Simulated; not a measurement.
System: rocksalt BeS, space group Fm-3m (No. 225), 2 atoms in the primitive cell, relaxed with r2SCAN.

```cif
data_structure
_symmetry_space_group_name_H-M 'P 1'
_symmetry_Int_Tables_number 1
_cell_length_a 3.2772
_cell_length_b 3.2772
_cell_length_c 3.2772
_cell_angle_alpha 60.000
_cell_angle_beta 60.000
_cell_angle_gamma 60.000
_cell_volume 24.89
loop_
_atom_site_label
_atom_site_type_symbol
_atom_site_fract_x
_atom_site_fract_y
_atom_site_fract_z
_atom_site_occupancy
Be1 Be 0.00000 0.00000 0.00000 1
S1 S 0.50000 0.50000 0.50000 1
```

PBE, built-in PAW set, no spin polarisation, no spin-orbit coupling, 10×10×10 k mesh, 420 eV cutoff, Fermi-Dirac smearing of 0.02 eV.

Predict the main features of the band structure. The path is Γ–X–U|K–Γ–L–W–X.

The bands leave a gap. The gap along this path is 0.96 eV and indirect, from the valence-band top between K and Γ to the conduction-band bottom at X; the smallest direct gap is 4.14 eV, at X. The direct gaps are 4.43 eV at L and 4.14 eV at X.

LDA, GGA and most meta-GGA functionals understate gaps. The usual form of BeS is zincblende.

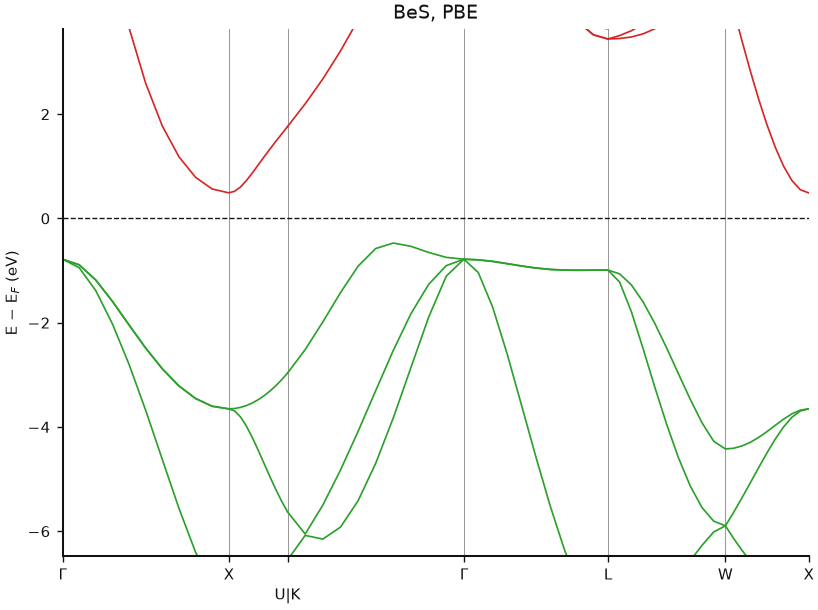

Band structure. Energies are counted from the Fermi level.

Timing: the PBE band structure behind this (2 atoms in its input) took 0.68 s of wall time on 2 threads of Arm Neoverse V2, with a peak memory of 0.26 GiB. The command was `dft run input.yaml --threads 2 --pin off --max-ram 2211MiB --backend cpu --events-out ev --progress --plain --runs-dir out`. The host was shared with other jobs. The program was a development build.
